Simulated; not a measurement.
System: Re, space group Fm-3m (No. 225).

The given structure:
```
Re
1.0
     0.00000    1.96268    1.96268
     1.96268    0.00000    1.96268
     1.96268    1.96268    0.00000
Re
1
Direct
  0.00000 0.00000 0.00000
```

One of the inputs:
```
crystal:
  lattice:
    - [0.0, 1.9361501954, 1.9361501954]
    - [1.9361501954, 0.0, 1.9361501954]
    - [1.9361501954, 1.9361501954, 0.0]
  atoms:
    - { symbol: Re, position: [0.0, 0.0, 0.0] }
hamiltonian:
  xc: revpbe
  pseudopotentials:
    kind: paw
    paw:
      Re: "pseudopotentials/Re.paw"
basis:
  ecutwfc: 420
  fft_grid_basis: typed
kpoints:
  mp_grid: { grid: [16, 16, 16], shift: [0, 0, 0] }
magnetization:
  spin_polarized: false
scf:
  occupations: { method: fermi_dirac, width: 0.1 }
  lower_state_search: "off"
output:
  stress: true
```

Calculation: plane-wave DFT, scalar-relativistic PAW made under PBE with cores redone for the functional, no dispersion; the given relaxed cell is scaled uniformly, energy at zero smearing counts from the unscaled cell, pressure at the given Fermi-Dirac smearing is positive in compression. Level: revPBE, no spin polarisation.

```
       setting     value
   wave cutoff    420 eV
smearing width    0.1 eV
        k mesh  16×16×16
```

V(given) is 15.12 Å³/atom.

What does the calculation give for the energy change per atom and pressure against V/V(given)? The V/V(given) takes the values 0.88, 0.92, 0.96, 1.00, 1.04, 1.08, 1.12.

A third-order Birch–Murnaghan fit gives V0 = 15.11 Å³/atom, B0 = 356 GPa and B′ = 4.5. The energy change per atom is 301 meV at V/V(given) 0.88 and 199 meV at 1.12; the lowest computed point is at V/V(given) 1.00 (0 meV). The pressure falls from 60.13 GPa at V/V(given) 0.88 to −31.09 GPa at 1.12, and changes sign near 1.00.

```tsv
V/V(given)	energy change per atom (meV)	pressure (GPa)
0.88	301	60.13
0.92	123	35.53
0.96	28	15.74
1.00	0	-0.14
1.04	26	-12.86
1.08	96	-23.01
1.12	199	-31.09
```

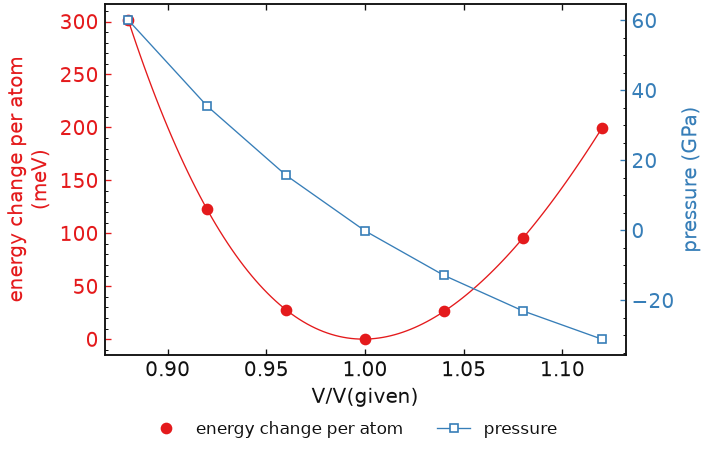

Run times: 7 timed runs behind this (revPBE equation of state) needed 1.3 to 1.4 s of wall time each (median 1.3 s), on 2 threads (processor not recorded). The program was a development build.
